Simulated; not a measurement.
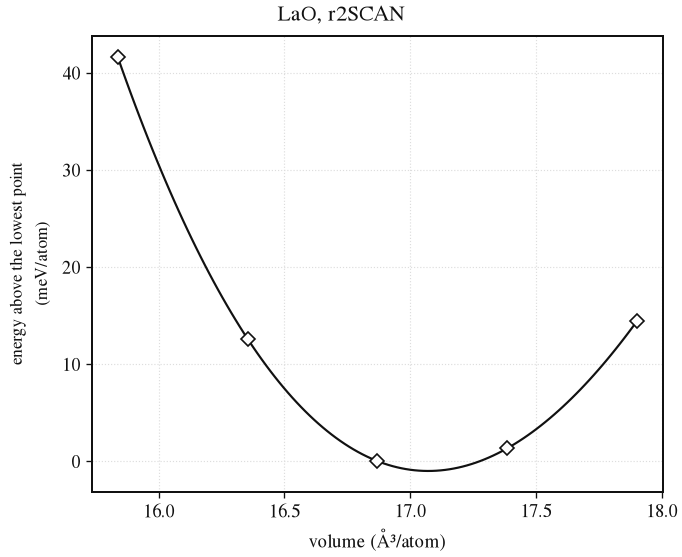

The picture above shows the energy above the lowest point against volume for LaO, space group Fm-3m (No. 225) (one of a set of cubic test structures, which need not be the stable phase).

Computed with a development build: equation of state of a cubic crystal from periodic Kohn-Sham density functional theory without spin, third-order Birch-Murnaghan fit to the free energies; pressure corrected for the finite basis. Level: r2SCAN.

structure type rock salt; atoms in cell 2; space group number 225; lattice centring face-centred primitive; k mesh 11×11×11; occupation method Fermi–Dirac; occupation width 0.1 eV; wave cutoff 500 eV; datasets soft-1 PAW; density tolerance 1e−07 eV; bands 13; density cutoff ratio 4; search for lower states default.

> How stiff is the solid, and where is its volume at rest?

A third-order Birch–Murnaghan fit gives V0 = 17.07 Å³/atom, B0 = 134 GPa and B′ = 4.5.

Caveats: modest k-mesh, values are not fully converged in k.
